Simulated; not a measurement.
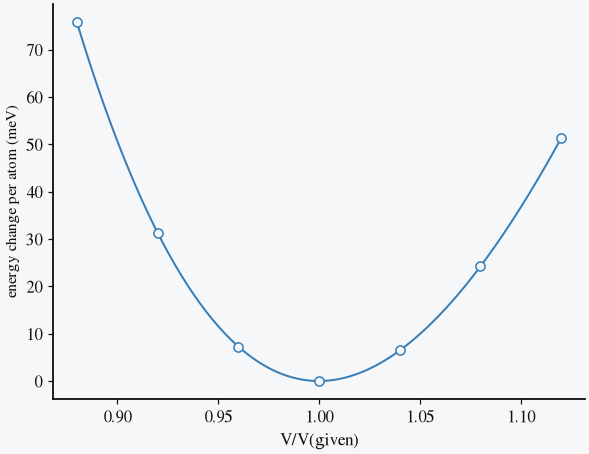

The picture above shows the energy change per atom against V/V(given) for B, space group P6/mmm (No. 191).

Starting cell:
```yaml
crystal:
  lattice:
    - [2.88611, 0.00000, 0.00000]
    - [-1.44306, 2.49945, 0.00000]
    - [0.00000, 0.00000, 2.89922]
  atoms:
    - { symbol: B, position: [0.00000, 0.00000, 0.00000] }
    - { symbol: B, position: [0.33333, 0.66667, 0.50000] }
    - { symbol: B, position: [0.66667, 0.33333, 0.50000] }
```

Calculation: plane-wave DFT, scalar-relativistic PAW made under PBE with cores redone for the functional, no dispersion; the given relaxed cell is scaled uniformly, energy at zero smearing counts from the unscaled cell, pressure at the given Fermi-Dirac smearing is positive in compression. Level: BLYP, no spin polarisation.

- wave cutoff: 420 eV
- smearing width: 0.1 eV
- k mesh: 14×14×12

V(given) is 6.97 Å³/atom.

From this curve and the settings, what does the calculation give for the pressure at the same points?

The pressure falls from 32.25 GPa at V/V(given) 0.88 to −17.85 GPa at 1.12, and changes sign near 1.00.

```
V/V(given)  pressure (GPa)
      0.88           32.25
      0.92           19.34
      0.96            8.74
      1.00            0.02
      1.04           -7.15
      1.08          -13.03
      1.12          -17.85
```

Cost: 7 timed runs behind this (BLYP equation of state; inputs of 3 atoms) needed 0.82 to 1.2 s of wall time each (median 0.85 s), on 2 threads (processor not recorded). The program was a development build.
